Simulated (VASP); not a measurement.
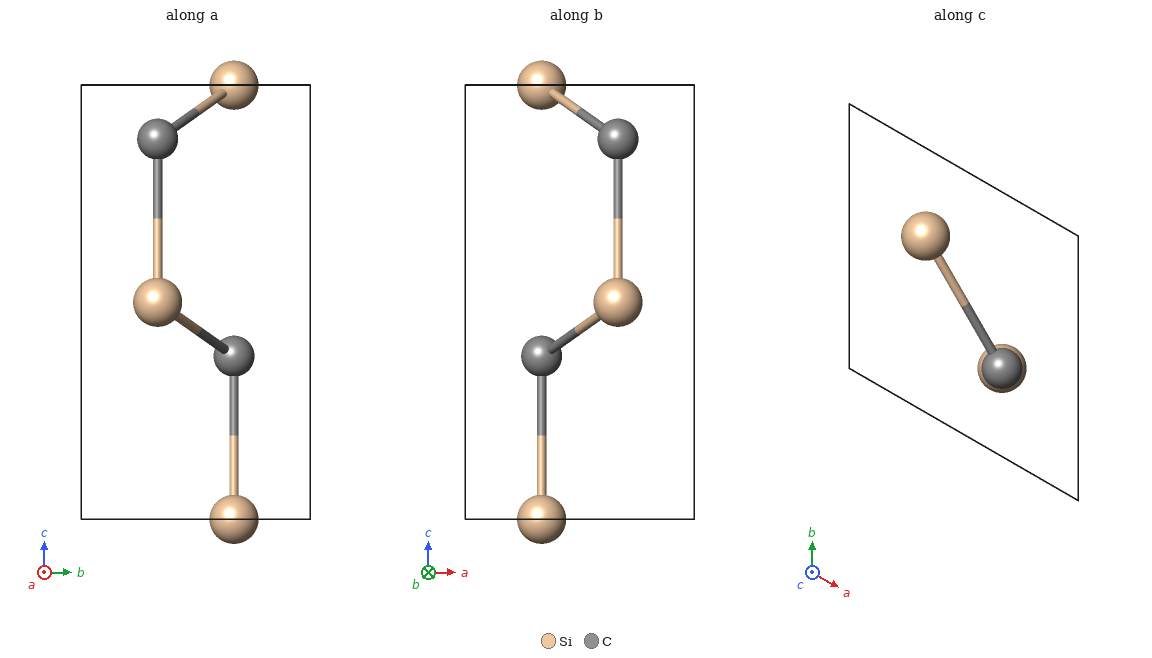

Structure drawing (ball-and-stick), viewed along the a axis, along the b axis and along the c axis. Atoms at the boundary of the conventional unit cell (the box) are drawn once for each face, edge or corner they touch.

Lattice parameters: a = 3.0910 Å, b = 3.0910 Å, c = 5.0726 Å, α = 90.000°, β = 90.000°, γ = 120.000°.

Convert the drawing into a CIF with its space group and independent sites.

Answer.
```cif
data_structure
_symmetry_space_group_name_H-M 'P 63 m c'
_symmetry_Int_Tables_number 186
_cell_length_a 3.0910
_cell_length_b 3.0910
_cell_length_c 5.0726
_cell_angle_alpha 90.000
_cell_angle_beta 90.000
_cell_angle_gamma 120.000
_cell_volume 41.97
loop_
_atom_site_label
_atom_site_type_symbol
_atom_site_symmetry_multiplicity
_atom_site_Wyckoff_symbol
_atom_site_fract_x
_atom_site_fract_y
_atom_site_fract_z
_atom_site_occupancy
Si1 Si 2 b 0.3333 0.6667 0.9996 1
C1 C 2 b 0.3333 0.6667 0.3754 1
```

It goes back to a structure type filled with these elements by a generator (whether the compound takes this form wasn't checked). Relaxation method: DFT, PBE, plane waves, PAW in VASP.

The PBE relaxation behind this (4 atoms in its input) took 42 s (wall time) on one MPI rank of Intel Xeon 6975P-C. Launch command: `mpirun -np 1 vasp_std`. The host was shared, so the time is rough.
